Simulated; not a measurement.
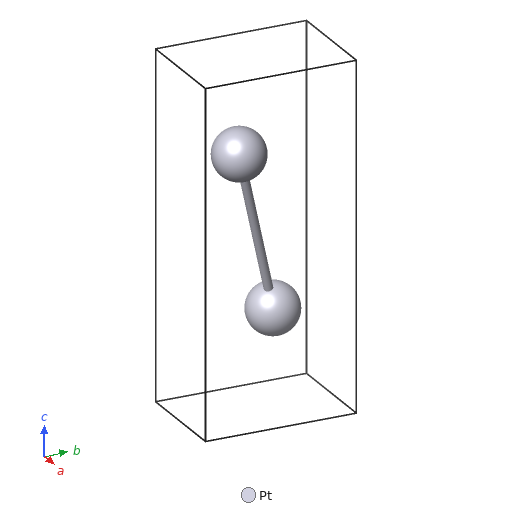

System: Pt, space group P6_3/mmc (No. 194). The picture shows the conventional cell.

The given structure:
```yaml
crystal:
  lattice:
    - [2.77767, 0.00000, 0.00000]
    - [-1.38884, 2.40554, 0.00000]
    - [0.00000, 0.00000, 4.77883]
  atoms:
    - { symbol: Pt, position: [0.33333, 0.66667, 0.25000] }
    - { symbol: Pt, position: [0.66667, 0.33333, 0.75000] }
```

One of the inputs:
```
crystal:
  lattice:
    - [2.7401340372, 0.0, 0.0]
    - [-1.3700670186, 2.373025686, 0.0]
    - [0.0, 0.0, 4.7142402648]
  atoms:
    - { symbol: Pt, position: [0.3333333333, 0.6666666667, 0.25] }
    - { symbol: Pt, position: [0.6666666667, 0.3333333333, 0.75] }
hamiltonian:
  xc: revpbe
  pseudopotentials:
    kind: paw
    paw:
      Pt: "pseudopotentials/Pt.paw"
basis:
  ecutwfc: 420
  fft_grid_basis: typed
kpoints:
  mp_grid: { grid: [15, 15, 8], shift: [0, 0, 0] }
magnetization:
  spin_polarized: false
scf:
  occupations: { method: fermi_dirac, width: 0.1 }
  lower_state_search: "off"
output:
  stress: true
```

Computed with an electronic-structure code: plane-wave DFT, scalar-relativistic PAW made under PBE with cores redone for the functional, no dispersion; the given relaxed cell is scaled uniformly, energy at zero smearing counts from the unscaled cell, pressure at the given Fermi-Dirac smearing is positive in compression. Level: revPBE, no spin polarisation.

```tsv
setting	value
wave cutoff	420 eV
smearing width	0.1 eV
k mesh	15×15×8
```

V(given) is 15.97 Å³/atom.

What does the calculation give for the energy change per atom against V/V(given)? The V/V(given) takes the values 0.88, 0.92, 0.96, 1.00, 1.04, 1.08, 1.12.

A third-order Birch–Murnaghan fit gives V0 = 15.94 Å³/atom, B0 = 231 GPa and B′ = 5.5. The energy change per atom is 213 meV at V/V(given) 0.88 and 132 meV at 1.12; the lowest computed point is at V/V(given) 1.00 (0 meV).

| V/V(given) | energy change per atom (meV) |
| --- | --- |
| 0.88 | 213 |
| 0.92 | 85 |
| 0.96 | 19 |
| 1.00 | 0 |
| 1.04 | 18 |
| 1.08 | 64 |
| 1.12 | 132 |

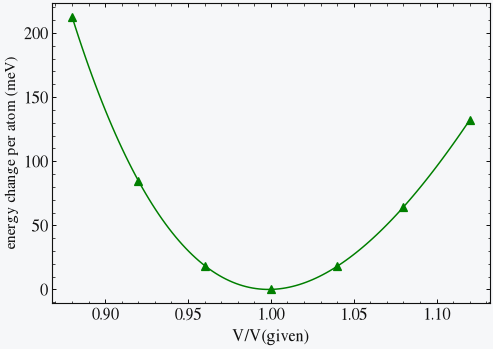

Run times: 7 timed runs behind this (revPBE equation of state; inputs of 2 atoms) needed 0.94 to 1.5 s of wall time each (median 1.1 s), on 2 threads (processor not recorded). The program was a development build.
